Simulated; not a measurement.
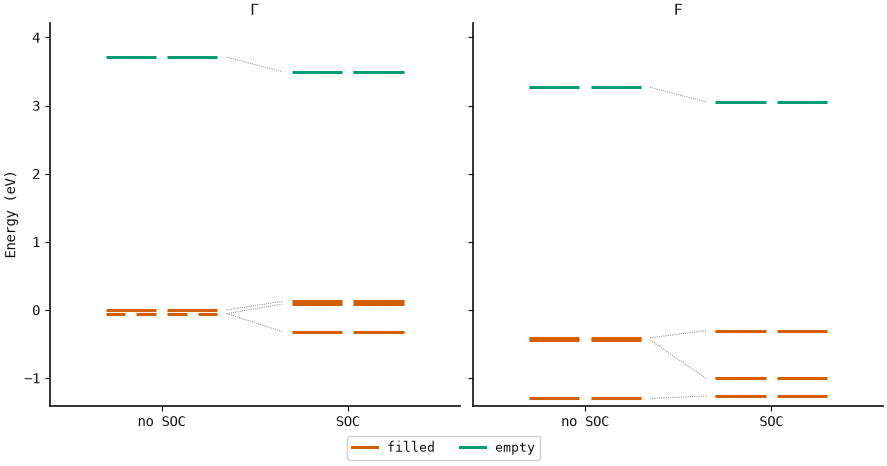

Levels at Γ and F, each bar one state with spin counted. Zero is the valence top without spin-orbit coupling, and the two sets are aligned on the mean of the six top valence states at Γ. In reduced coordinates of the cell that was run, F is (0.5, 0.5, 0).

System: MgI2, space group R-3m, 3 atoms in the primitive cell, relaxed with r2SCAN+rVV10; a = 4.157 Å, c = 20.677 Å (hexagonal axes). Run without spin-orbit coupling: PBE, built-in PAW set, 8×8×8 k mesh, 420 eV cutoff, Fermi-Dirac smearing of 0.02 eV. Run with it: PBE, built-in PAW set, 8×8×8 k mesh, 420 eV cutoff, fixed occupations. Neither carries moments.

Question: What happens to the direct gaps?

Answer: The vertical gap goes from 3.71 to 3.37 eV at Γ and from 3.68 to 3.36 eV at F.

Question: And the smallest gap over all k points computed?

Answer: It narrows from 3.27 eV (valence top at Γ, conduction bottom at F) to 2.93 eV.

LDA, GGA and most meta-GGA functionals understate gaps. The usual form of MgI2 is the layered CdI2 type.

Time and hardware: of two timed runs behind this (inputs of 3 atoms), the shorter needed 5.3 s of wall time and the longer 32 s, on 2 threads of Arm Neoverse V2. For example: PBE band structure, 5.3 s. The hosts were shared, and the program was a development build.
